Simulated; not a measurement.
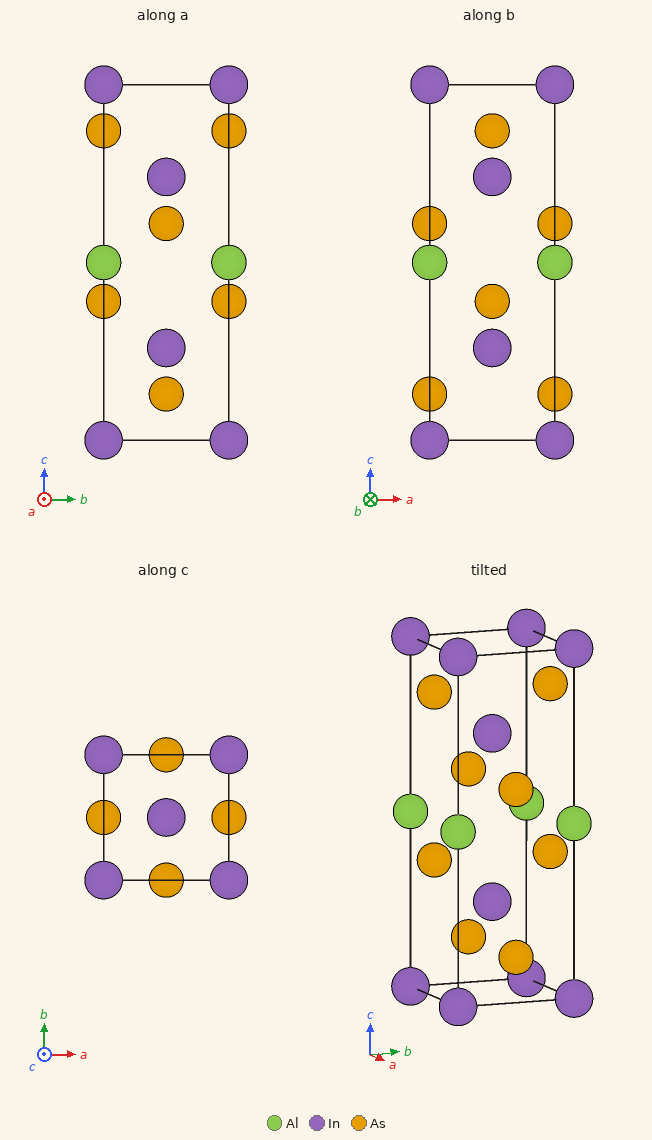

This spheres-only model is shown along the a axis, along the b axis, along the c axis and slightly off an axis. The box is the conventional unit cell; atoms on or close to its faces, edges and corners are drawn wherever they repeat.

Lattice parameters: a = 4.286 Å, b = 4.286 Å, c = 12.159 Å, α = 90.00°, β = 90.00°, γ = 90.00°. Put a along x and b in the xy plane.

Put the structure into a POSCAR file, with free fractional coordinates to two decimals.

Answer.
```
Al In As
1.0
     4.286    0.000    0.000
     0.000    4.286    0.000
     0.000    0.000   12.159
Al In As
1 3 4
Direct
  0.00 0.00 0.50
  0.00 0.00 0.00
  0.50 0.50 0.26
  0.50 0.50 0.74
  0.50 0.00 0.87
  0.00 0.50 0.13
  0.50 0.00 0.39
  0.00 0.50 0.61
```

Starting structure: a structure type filled with these elements by a generator (whether the compound takes this form wasn't checked). Earlier steps of the study, as a rule a relaxation of our own, may have changed the cell and positions, so they can lie some per cent off the listed ones. It was run through an electronic-structure code as a DFT input.

Run time: the PBE single point behind this (8 atoms in its input) took 11 min of wall time on one thread of Intel Xeon at 2.5 GHz (Skylake/Cascade Lake), with a peak memory of 1.4 GiB. The host was shared with other jobs. The program was a development build.
